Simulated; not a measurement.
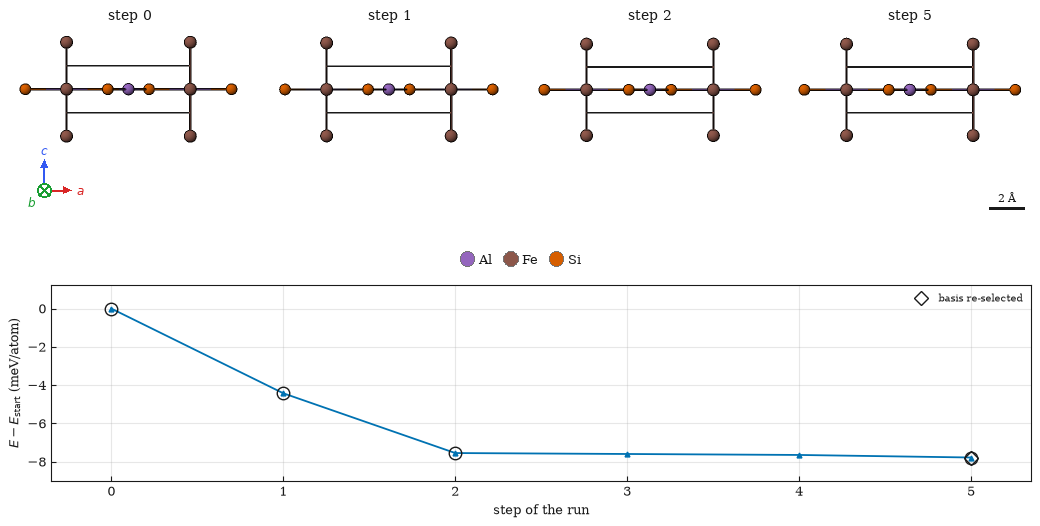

Frames of a relaxation of crystalline Al3FeSi2 (a generated structure, set up in P6/mmm), marked on the history of the run. The picture is a ball-and-stick view of the cell of the calculation, seen along the b axis.

These are results of DFT PBE, scalar-relativistic, plane waves, PAW, not measurements. Settings: plane-wave cutoff 420 eV; k-point mesh 6 × 6 × 14; occupations gaussian; smearing width 0.1 eV; collinear spin; cell and atoms relaxed; force threshold 0.01 eV/Å; at most 80 steps.

Q: Describe the path.

A: Over 4 accepted moves (5 points after the start) the energy falls by 7.8 meV per atom. All forces vanish by symmetry, so only the cell relaxes. Pressure: 0.45 GPa at the start and 0.01 GPa at the end. The SCF was repeated once at an unchanged geometry on a basis and grid sized afresh for the cell, which shifted the energy by 0.1 meV per atom at most. The atoms keep their places relative to the cell (all moves are under 0.005 Å). Cell: a = b 8.252 → 8.441 Å (+2.3 %), c 2.712 → 2.639 Å (−2.7 %). Volume +1.8 %. Among the contacts that change: Fe–Fe 2.712 → 2.639 Å, Al–Si 2.382 → 2.437 Å. The space group stays P6/mmm (No. 191). Energy changes below include the shifts from bases selected anew. From step 0 to 1: volume +0.3 %, energy −4.4 meV per atom. From step 1 to 2: volume +2.0 %, energy −3.1 meV per atom. From step 2 to 5: volume −0.5 %, energy −0.2 meV per atom.

```tsv
step	E − E(0), meV/atom	pressure, GPa	volume, Å³/atom	note
0	0.00	0.45	26.653	
1	-4.42	0.38	26.744	
2	-7.54	-0.18	27.272	
3	-7.59	0.16	27.041	
4	-7.64	0.00	27.142	
5	-7.78	0.01	27.142	same geometry, new basis
```

The PBE cell relaxation behind this (6 atoms in its input) took 3.6 min of wall time on one thread of Arm Neoverse V2, with a peak memory of 0.67 GiB. The command was `dft run input.yaml --threads 1 --pin off --max-ram 2560MiB --backend cpu --events-out ev --progress --plain --runs-dir out`. The host was shared, and the program was a development build.
